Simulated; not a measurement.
System: Rh.

```
Rh
1.0
    -1.50473    1.83095    1.34214
     1.83095   -1.50473    1.34214
     3.05904    3.05904   -0.74468
Rh
2
Direct
  0.66665 0.33335 0.75000
  0.33331 0.66669 0.25000
```

Space group P6₃/mmc (the run itself found C2/c); set up as Rh, beta-Sn type; a generated structure, not necessarily the stable one; the program warned that a starting moment wasn't kept; spin-polarised, but the moments vanished.

Method: DFT, PBE, plane waves (420 eV) with PAW, scalar-relativistic.

Predict the valence pseudo-density and electron localisation function between the atoms.

Rh–Rh (2.72 Å): ρ at the midpoint is about 0.35 e/Å³; the ELF is about 0.25 at the midpoint: no localised pair shows between them.

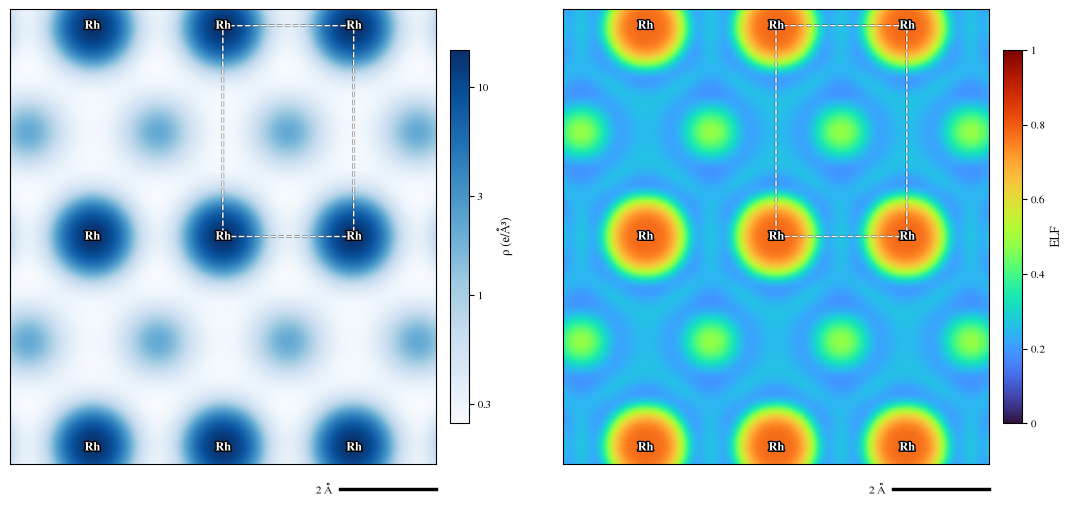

Computed valence pseudo-density and electron localisation function on the (010) plane of the conventional cell, in this order. Atoms just off the plane (Rh, 0.8 Å away) can leave unmarked features too.

In a PAW calculation such maps are meaningful between the atoms, not at the nuclei.

Cost: a run of the calculation behind this (2 atoms in its input) took 52 s of wall time on 2 threads of Arm Neoverse V2, with a peak memory of 1.4 GiB. The command was `dft run input.yaml --threads 2 --pin off --max-ram 6144MiB --backend cpu --events-out ev --progress --plain --runs-dir out`. The host was shared, and the program was a development build.
